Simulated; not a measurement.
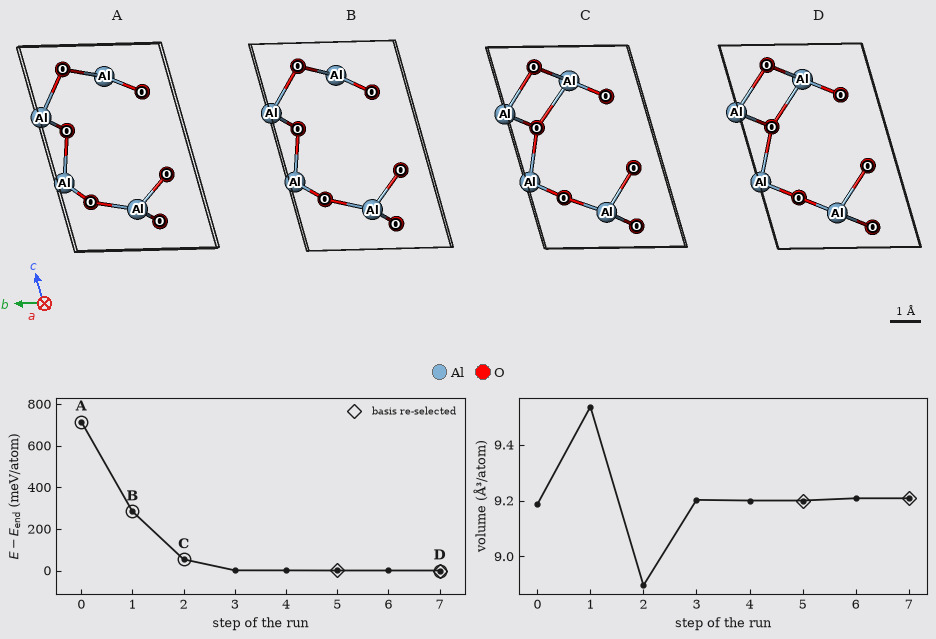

Frames of a relaxation of crystalline Al2O3 (a generated structure, set up in P1) (coarse preliminary run), marked on the history of the run. A ball-and-stick model of the cell of the calculation, seen from a free direction.

Computed with an electronic-structure code, DFT PBE, scalar-relativistic, plane waves, PAW.

Input
```yaml
crystal:
  lattice:
    - [-2.7824236174, -0.0728210526, 0.018478352]
    - [-1.4688756785, -1.9153498944, 4.3651903579]
    - [-1.2744580237, 5.6589597297, 4.390040986]
  atoms:
    - { symbol: Al, position: [0.8944916688, 0.938525699, 0.3354782752] }
    - { symbol: Al, position: [0.8408193617, 0.4480551199, 0.847335254] }
    - { symbol: Al, position: [0.1198900442, 0.4942935668, 0.1940526936] }
    - { symbol: Al, position: [0.2121945532, -0.0161046056, 0.6523910545] }
    - { symbol: O, position: [0.5563928374, 0.7955642779, 0.2371846712] }
    - { symbol: O, position: [0.4727428624, 0.2196243084, 0.7655639157] }
    - { symbol: O, position: [0.7933532942, 0.3468679884, 0.1368565554] }
    - { symbol: O, position: [0.7722244812, 0.8162167911, 0.5887720557] }
    - { symbol: O, position: [0.2113280528, 0.2179357807, 0.3599763006] }
    - { symbol: O, position: [0.1265628441, 0.7390210734, 0.8823892241] }
basis:
  ecutwfc: 420
kpoints:
  mp_grid: { grid: [6, 6, 6] }
hamiltonian:
  xc: pbe
scf:
  occupations: { method: gaussian, width: 0.1 }
  lower_state_search: "off"
output:
  forces: true
  stress: true
  eigenvalues: true
relax:
  adjacent_minimum: "off"
  f_tol: 0.025
  max_steps: 60
  cell: { stress_tol: 0.25 }
```

Run as
```bash
dft run input.yaml --threads 1 --pin off --max-ram 2560MiB --backend cpu --events-out ev --progress --plain --runs-dir out
```

### Describe the path.

After 5 accepted moves (7 points after the start) the energy has fallen by 716 meV per atom. Largest force component: 14 eV/Å at the start, 0.0035 eV/Å at the end. Pressure: 34.69 GPa at the start and 0.00 GPa at the end. The SCF was repeated twice at an unchanged geometry on a basis and grid sized afresh for the cell, which shifted the energy by 0.6 meV per atom at most. The largest move relative to the cell is that of O7, 0.43 Å roughly along [0 −1 −1]. By element the largest moves are O 0.43 Å, Al 0.25 Å. Cell: a 2.783 → 2.799 Å (+0.6 %), b 4.988 → 4.983 Å (−0.1 %), c 7.275 → 7.263 Å (−0.2 %), α 73.7° → 72.5°, β 80.9° → 78.9°, γ 71.9° → 73.7°. Volume +0.2 %. Among the contacts that change: Al3–O7 1.499 → 1.913 Å, Al3–O9 1.538 → 1.903 Å, Al3–O5 2.313 → 1.958 Å, Al3–O10 2.253 → 1.903 Å. Among the angles between lasting bonds that change: Al1–O7–Al2 130.0° → 158.2°, Al1–O5–Al3 152.5° → 180.0°, O5–Al3–O7 152.2° → 178.6°. The space group (tolerance 0.01 Å) goes from P1 (No. 1) to Immm (No. 71). Energy changes below include the shifts from bases selected anew. From step 0 to 1: O7 moves most (0.17 Å), volume +3.8 %, energy −432 meV per atom. From step 1 to 2: O7 moves most (0.20 Å), volume −6.7 %, energy −230 meV per atom. From step 2 to 7: Al3 moves most (0.14 Å), volume +3.5 %, energy −53.6 meV per atom.

```csv
step,"E − E(0), meV/atom","largest force component, eV/Å","pressure, GPa","volume, Å³/atom",note
0,0.00,14.2975,34.69,9.187,
1,-431.84,6.6139,13.89,9.536,
2,-661.98,2.2222,12.87,8.896,
3,-714.78,0.1119,-0.42,9.202,
4,-714.98,0.0086,0.01,9.200,
5,-715.55,0.0086,0.16,9.200,"same geometry, new basis"
6,-715.53,0.0035,0.00,9.208,
7,-715.57,0.0035,0.00,9.208,"same geometry, new basis"
```

Run time: the PBE cell relaxation behind this (10 atoms in its input) took 3.7 min of wall time on one thread of AMD EPYC 7B13 (Zen 3), with a peak memory of 0.59 GiB. The host was shared with other jobs. The program was a development build.
